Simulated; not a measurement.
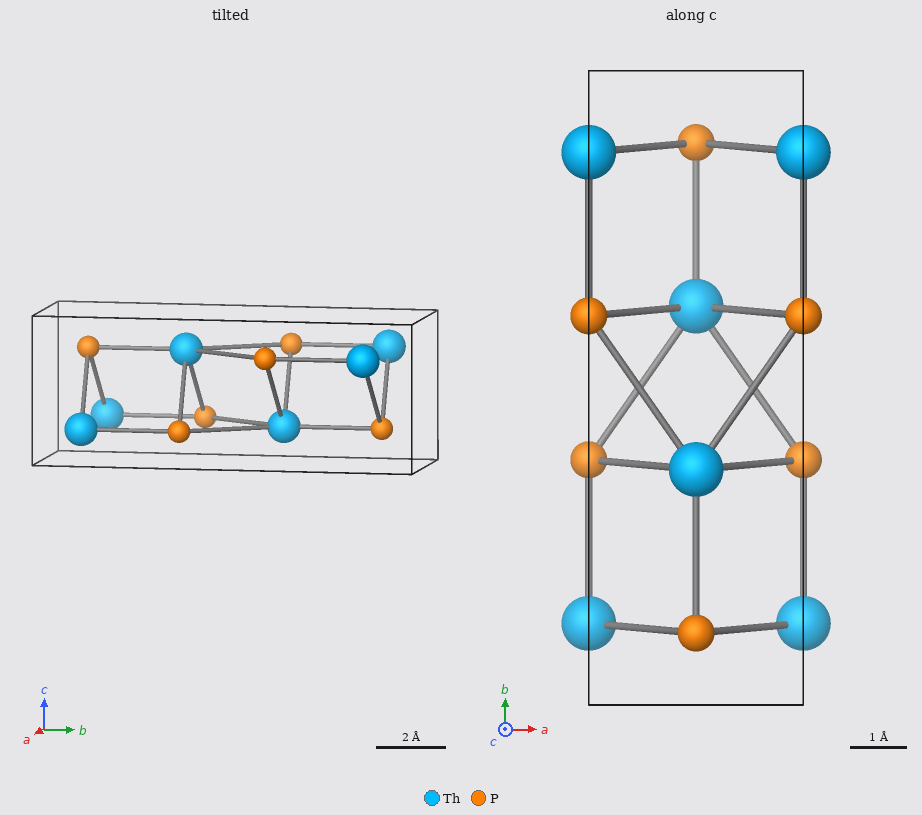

Figure: ball-and-stick view slightly off an axis and along the c axis. Lines trace the edges of the conventional unit cell.

ThP, space group Cmcm (No. 63), a = 3.843 Å, b = 11.359 Å, c = 4.416 Å, α = 90.00°, β = 90.00°, γ = 90.00°. It derives from a structure type filled with these elements by a generator (whether the compound takes this form wasn't checked). Earlier steps of the study may have refined or changed the cell and positions. An electronic-structure calculation with the program was run on it.

This one geometry was computed with an electronic-structure code (DFT, plane waves, PAW) at four levels of theory: r2SCAN, PBE with spin-orbit coupling, PBEsol and LDA.

**Which level gives the highest pressure at this volume, and what does that say about its equilibrium volume?**

Highest: r2SCAN (0.6 GPa), which points to the largest equilibrium volume. Lowest, with the smallest volume: LDA (-5.2 GPa). Levels within 0.5 GPa of each other can't be told apart.

**How does the band gap change with the level of theory?**

All levels give a metal.

**Collect the results in a table.**

| level | cutoff (eV) | k-mesh of the run's cell | gap (eV) | pressure (GPa) |
| --- | --- | --- | --- | --- |
| r2SCAN | 500 | 10×10×8 | metal | 0.6 |
| PBE with spin-orbit coupling | 420 | 10×10×8 | metal | -0.3 |
| PBEsol | 420 | 10×10×8 | metal | -3.6 |
| LDA | 420 | 10×10×8 | metal | -5.2 |

Gaps are taken on the k-mesh, the band path or extra points of each run.

Wall times with 4 atoms in the input: LDA single point, 16 s; PBEsol single point, 16 s; r2SCAN single point, 38 s; PBE single point with spin-orbit coupling, 2.2 min. They ran on 2 threads (processor not recorded). This isn't a like-for-like benchmark. The program was a development build.
